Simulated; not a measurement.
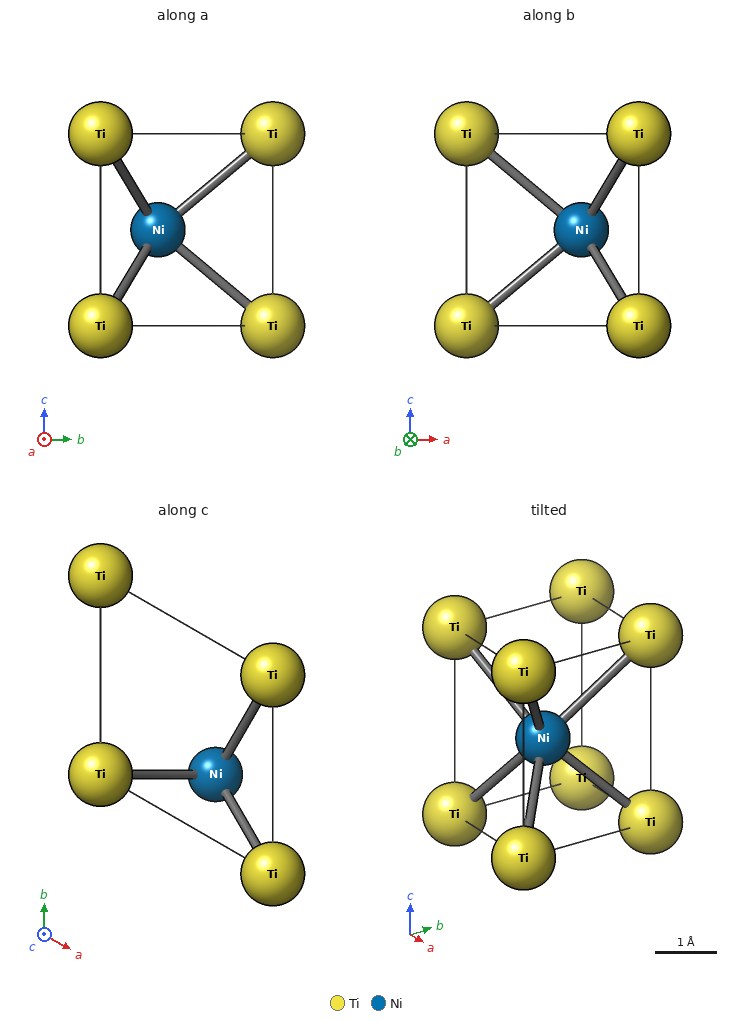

View along the a axis, along the b axis, along the c axis and slightly off an axis, drawn as a ball-and-stick model. Lines trace the edges of the conventional unit cell.

Lattice parameters: a = 3.300 Å, b = 3.300 Å, c = 3.186 Å, α = 90.00°, β = 90.00°, γ = 120.00°.

Convert the drawing into a table of Wyckoff sites.

Answer. Space group P-6m2 (No. 187).
| atom | site | x | y | z |
| --- | --- | --- | --- | --- |
| Ti | 1a | 0.0000 | 0.0000 | 0.0000 |
| Ni | 1f | 0.6667 | 0.3333 | 0.5000 |

It derives from a structure type filled with these elements by a generator (whether the compound takes this form wasn't checked). A relaxation with DFT PBE, scalar-relativistic, plane waves, PAW gave the geometry drawn.

The PBE cell relaxation behind this (2 atoms in its input) took 72 s (wall time) on one thread (processor not recorded). The program was a development build.
